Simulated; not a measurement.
System: wurtzite LiCl, space group P6_3mc (No. 186), 4 atoms in the cell, relaxed with r2SCAN; a = 3.894 Å, c = 6.224 Å (hexagonal axes). Starting point: PBE, built-in PAW set, no spin polarisation, no spin-orbit coupling, 6×6×2 k mesh, 420 eV cutoff, fixed occupations. Many-body step: G0W0 with empty bands 244, screening cutoff 120 eV and frequency treatment contour deformation.

In PBE the smallest gap over these k points is 6.02 eV, with direct gaps of 6.02 eV at Γ, 7.59 eV at A and 7.98 eV at L.

> What does G0W0 give?

Over the k points that were corrected, the smallest gap goes from 6.02 eV in PBE (direct at Γ) to 8.67 eV in G0W0 (direct at Γ), a change of +2.65 eV (+44 %). Counted from the valence top, the lowest empty level moves by +2.65 eV at Γ, +2.80 eV at A and +2.83 eV at L; over the 14 points that were corrected the shifts run from +2.65 to +3.01 eV: a spread of 0.36 eV on a mean of 2.82 eV, so one scissor shift describes this level only roughly. Only two empty levels a point were corrected, so a higher one could drop under them. The top filled level also moves against the valence top, by −0.14 eV at K. The quasiparticle weight (renormalisation factor) lies between 0.80 and 0.86 for the top filled and first empty levels.

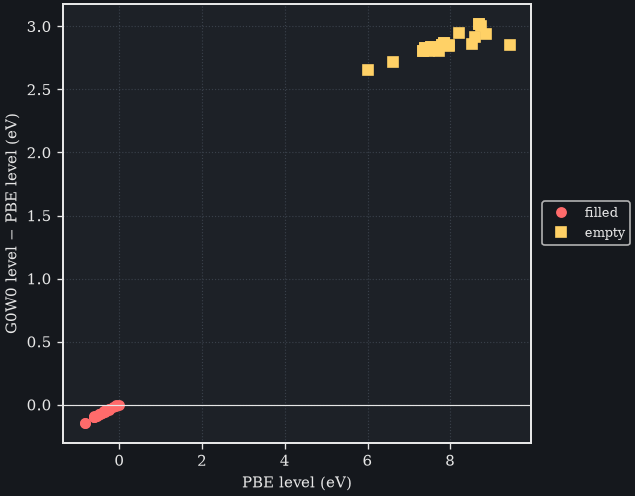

Change of each level from PBE to G0W0 against its PBE energy, both sets counted from their own valence top.

```csv
k point,PBE direct gap (eV),G0W0 direct gap (eV)
Γ,6.02,8.67
A,7.59,10.42
L,7.98,10.91
```

The k mesh is coarse (spacing up to 0.50 Å⁻¹), so the values aren't converged. The usual form of LiCl is rocksalt. Bands, cutoffs and mesh are finite, so these values aren't at the basis limit.

Cost: the run behind this (4 atoms in its input) needed 88 s of wall time on 2 threads of Intel Xeon Platinum 8259CL (Skylake/Cascade Lake), with a peak memory of 0.74 GiB. The command was `dft run input.yaml --threads 2 --pin off --max-ram 2211MiB --backend cpu --events-out ev --progress --plain --runs-dir out`. The host was shared with other jobs. The program was a development build.
